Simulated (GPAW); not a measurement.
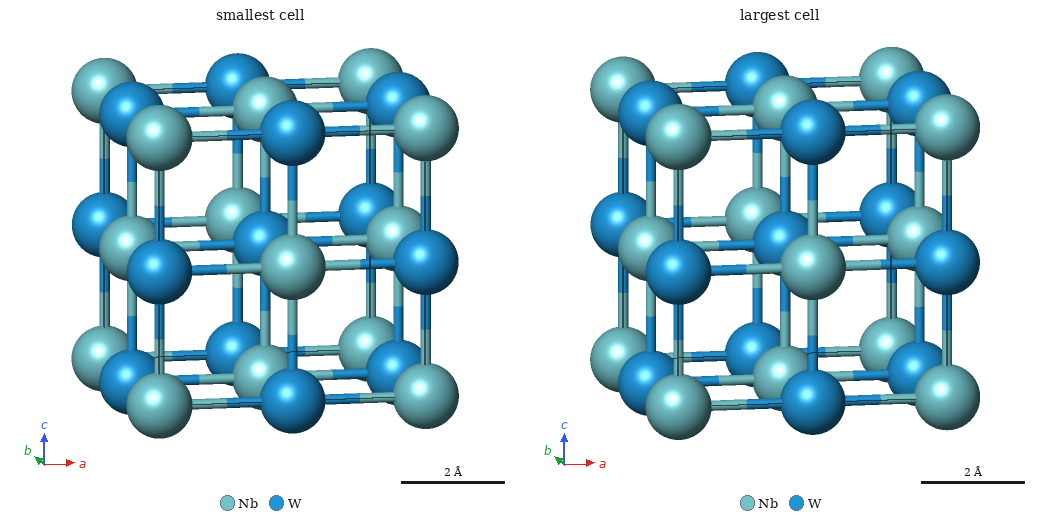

NbW, rock salt (NaCl type), space group Fm-3m (No. 225), relaxed (cell and atoms, zero pressure) with four functionals; the smallest and the largest of the relaxed conventional cells are drawn to one scale (sticks follow a distance rule). The start was a cell made by a generator, which needn't be a real form of the compound.

Alike in all runs: GPAW 26.7.0; potentials GPAW PAW data sets (gpaw-data 1.2.1); cutoff 600 eV; k mesh 6 × 6 × 6 on the run's cell of 2 atoms; occupations fermi-dirac, width 0.05 eV; no spin polarisation; no spin-orbit coupling. All runs are metallic. Five further levels, run on potentials with other valence shells, are left out.

| level | volume (Å³/atom) | a (Å) |
| --- | --- | --- |
| PBE | 19.17 | 5.353 |
| SCAN | ? | ? |
| r2SCAN | 19.10 | 5.347 |
| TPSS | 18.79 | 5.317 |

Fill in the row of SCAN.

Volume 18.70 Å³/atom; a 5.309 Å. That is the smallest volume of all.

Order the levels by the relaxed volume, smallest first.

SCAN (18.70 Å³/atom), TPSS (18.79 Å³/atom), r2SCAN (19.10 Å³/atom), PBE (19.17 Å³/atom). Rows within a few tenths of a per cent can't be told apart.

Caveat: later steps reuse the first step's grids; rows whose functional differs from that of their potentials carry a shift in pressure and volume, which can reorder them; spin-orbit coupling is left out, which matters for W, if less for volumes and forces than for levels.

Wall-clock times with 2 atoms in the input: PBE cell relaxation, 35 s; r2SCAN cell relaxation, 47 s; SCAN cell relaxation, 2.8 min; TPSS cell relaxation, 2.8 min. They ran on one thread of Arm Neoverse V2. Each time covers all that its run computed. The hosts were shared with other jobs, which can slow a run.
